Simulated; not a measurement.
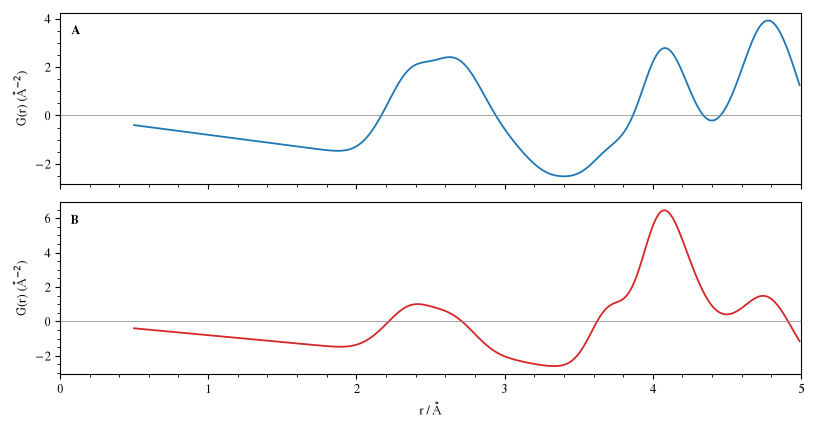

Two calculated pair distribution functions of the same structure of LaOF, one with X-ray weights (atomic numbers) and one with neutron weights (tabulated coherent scattering lengths, natural isotope mix where the element has one), both with peak width σ = 0.12 Å. Basis of the simulation: a model structure set up as the input of an electronic-structure calculation (not necessarily at equilibrium). The cell comes from a structure generator, not from experiment.

**Which curve is the neutron PDF?**

Curve A is the neutron PDF and B the X-ray PDF. The weight that changes most is that of La–La (first at 3.67 Å): 0.59 for X-rays, 0.18 for neutrons.

**Give the weight with which each partial g(r) enters the total (Faber–Ziman weights, summing to 1).**

```csv
pair,X-ray,neutron
La–La,0.59,0.18
La–O,0.17,0.25
La–F,0.19,0.24
O–O,0.01,0.09
O–F,0.03,0.17
F–F,0.01,0.08
```

Scattering lengths used: La 8.24 fm, O 5.80 fm, F 5.65 fm.

Time and hardware: the calculation behind this (12 atoms in its input) took 6 min (wall time) on 2 threads of Intel Xeon Platinum 8488C (Sapphire Rapids), with a peak memory of 0.68 GiB. The host was shared, and the program was a development build.
